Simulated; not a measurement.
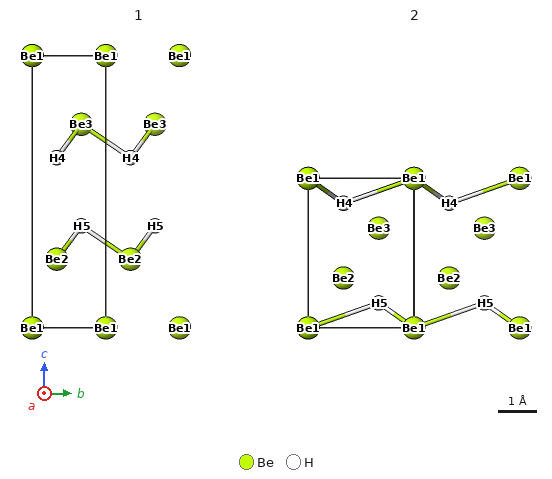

Two geometries of a crystal of Be₃H₂ (a generated structure, set up in P-3m1) (coarse preliminary run), drawn at one scale. One is the start of a relaxation, the other its converged end. A ball-and-stick model of the cell of the calculation, repeated 1 × 2 × 1 with one cell outlined, seen along the a axis.

Theory: DFT PBE, scalar-relativistic, plane waves, PAW. Set-up: plane-wave cutoff 420 eV; k-point mesh 6 × 6 × 4; occupations gaussian; smearing width 0.1 eV; no spin polarisation; cell and atoms relaxed; force threshold 0.04 eV/Å; at most 70 steps.

Which one is relaxed?

Answer. Structure 1 is the relaxed one. The largest moves relative to the cell, 1.53 Å, are those of H4 and H5. H5 goes along +c. Largest moves by element: H 1.53 Å, Be 0.59 Å. The drawn cell changes as follows: a = b 3.289 → 2.291 Å (−30.3 %), c 4.028 → 7.334 Å (+82.1 %); the volume changes by −11.6 %. Some distances before and after: Be1–H4 2.014 → 3.050 Å, Be2–H5 2.014 → 1.599 Å. New near contacts form: Be2–H5 (2.01 → 1.60 Å), Be3–H4 (2.01 → 1.60 Å). The space group stays P-3m1 (No. 164). Over 22 accepted moves (25 points after the start) the energy falls by 643 meV per atom. The largest force component goes from 0.2 to 0.005 eV/Å. The pressure goes from −7.01 to 0.08 GPa. At 3 points the geometry stayed and the basis and grid were re-selected for the new cell (energy shift of 50.7 meV per atom at most each time).

Limits of the set-up: the k-point mesh may be coarse for a cell with partly filled bands.

Cost: the PBE cell relaxation behind this (5 atoms in its input) took 16 s on one thread of Intel Xeon Platinum 8488C (Sapphire Rapids), with a peak memory of 0.35 GiB. Command: `dft run input.yaml --threads 1 --pin off --max-ram 2048MiB --backend cpu --events-out ev --progress --plain --runs-dir out`. The host was shared, and the program was a development build.
